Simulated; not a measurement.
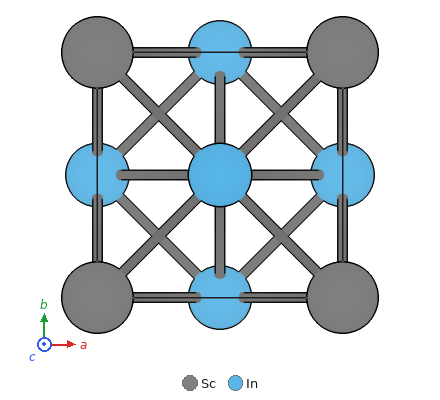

The structure, seen along [001]; the drawing may span several cells.

Structure (in its standard cell), the input geometry of an electronic-structure calculation (not necessarily at equilibrium):

```
CELL_PARAMETERS angstrom
4.45336 0.00000 0.00000
0.00000 4.45336 0.00000
0.00000 0.00000 4.45336
ATOMIC_POSITIONS crystal
Sc 0.00000 0.00000 0.00000
In 0.00000 0.50000 0.50000
In 0.50000 0.50000 0.00000
In 0.50000 0.00000 0.50000
```

**What does the kinematic electron diffraction pattern along [001] look like at 120 kV (B = 0.8 Å²)?**

The spots form a square net with both shortest vectors at d = 4.45 Å, 90.0° apart. They are 1 0 0 (weak) and 0 1 0 (weak). The pattern has symmetry 4mm. No reflection of this zone is absent.

Strongest reflections with d > 1.30 Å, one of each family (|F|² from tabulated Gaussian fits of the electron scattering factors, times a small damping for the curvature of the Ewald sphere):

```json
{"hkl": "2 0 0", "d (Å)": "2.227", "I (strongest = 100)": "100"}
{"hkl": "2 2 0", "d (Å)": "1.575", "I (strongest = 100)": "48"}
{"hkl": "1 1 0", "d (Å)": "3.149", "I (strongest = 100)": "1"}
{"hkl": "1 0 0", "d (Å)": "4.453", "I (strongest = 100)": "1"}
{"hkl": "2 1 0", "d (Å)": "1.992", "I (strongest = 100)": "1"}
{"hkl": "3 0 0", "d (Å)": "1.484", "I (strongest = 100)": "1"}
```

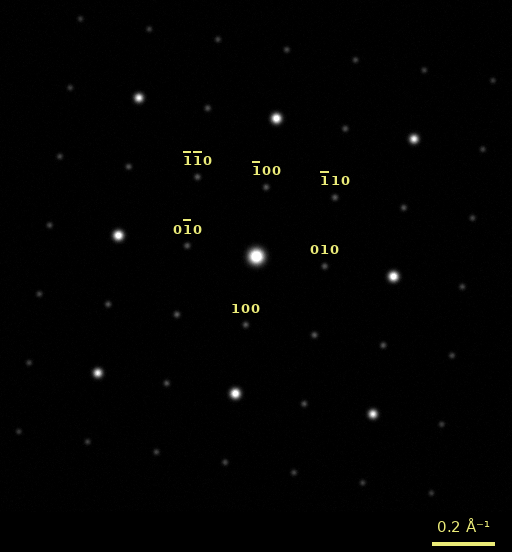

Calculated pattern, seen from the source side with [001] pointing towards the source.

Cost: the PBEsol single point behind this (4 atoms in its input) took 14 s on 4 threads (processor not recorded). Command: `dft run input.yaml --threads 4 --pin off --max-ram 4096MiB --backend cpu --events-out ev --progress --plain --runs-dir out`. The program was a development build.
